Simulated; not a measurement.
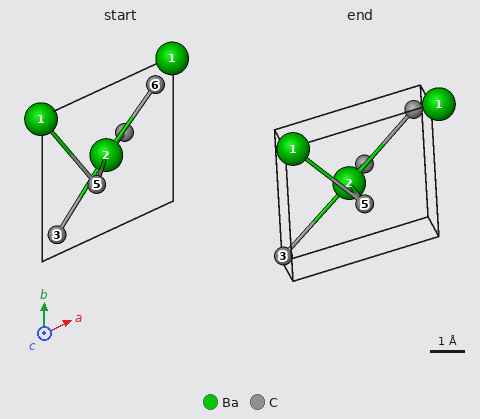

The structure of a crystal of BaC$_{2}$ (a generated structure, set up in P1) (coarse preliminary run) before (left) and after (right) a relaxation, at one scale.

The picture is a ball-and-stick view of the cell of the calculation, reduced to other axes, seen along the c axis. Lengths and directions refer to the drawn axes.

These are results of an electronic-structure code, DFT PBE, scalar-relativistic, plane waves, PAW, not measurements.

The input:
```yaml
crystal:
  lattice:
    - [0.0710827271, -3.2306122327, -3.1378360567]
    - [-3.2122988557, 0.0709084075, -3.1376617371]
    - [3.2578947701, 3.2756851885, -6.3918277961]
  atoms:
    - { symbol: Ba, position: [0.0136847431, 0.0088532832, 0.0150007275] }
    - { symbol: Ba, position: [0.4696991879, 0.5113134729, 0.4967955345] }
    - { symbol: C, position: [0.8617737656, 0.8868872388, 0.3767842932] }
    - { symbol: C, position: [0.3719090027, 0.372407748, 0.8769977081] }
    - { symbol: C, position: [0.6417799444, 0.5845015761, 0.1059382002] }
    - { symbol: C, position: [0.1411533562, 0.136036681, 0.6284835365] }
basis:
  ecutwfc: 420
kpoints:
  mp_grid: { grid: [6, 6, 6] }
hamiltonian:
  xc: pbe
scf:
  occupations: { method: gaussian, width: 0.2 }
  lower_state_search: "off"
output:
  forces: true
  stress: true
  eigenvalues: true
relax:
  adjacent_minimum: "off"
  f_tol: 0.025
  max_steps: 60
  cell: { stress_tol: 0.25 }
```

Run as
```bash
dft run input.yaml --threads 1 --pin off --max-ram 2560MiB --backend cpu --events-out ev --progress --plain --runs-dir out
```

**Summarise the run.**

The run was cut off at its time limit before the relaxation converged, so the last structure is only a point on the way. After 8 geometry steps the energy has fallen by 14.852 eV per cell of the calculation. Largest force component: 1.4 eV/Å at the start, 5.8 eV/Å at the end. Pressure: −0.89 GPa at the start and 5.01 GPa at the end. The largest move relative to the cell is that of C3, 0.84 Å along [−3 0 −1]. Largest moves by element: C 0.84 Å, Ba 0.36 Å. Cell: a 4.491 → 4.691 Å (+4.5 %), b 4.504 → 4.015 Å (−10.9 %), c 7.887 → 6.958 Å (−11.8 %), α 74.1° → 84.1°, β 73.9° → 75.2°, γ 62.3° → 74.2°. Volume −8.9 %. Near-neighbour distances that change, for instance: C3–C6 3.268 → 1.383 Å, C4–C5 2.979 → 1.281 Å, Ba1–C4 2.637 → 3.091 Å, Ba1–C3 2.706 → 3.145 Å. New near contacts form: C3–C6 (3.27 → 1.38 Å), C4–C5 (2.98 → 1.28 Å). Among the angles between lasting bonds that change: Ba1–C4–Ba1 106.0° → 158.7°, Ba2–C6–Ba2 105.4° → 153.4°, Ba2–C3–Ba2 114.5° → 148.1°. The space group stays P1 (No. 1). Cost: 8.5 min on 1 thread of Arm Neoverse V1 (shared host), peak memory 0.56 GiB.
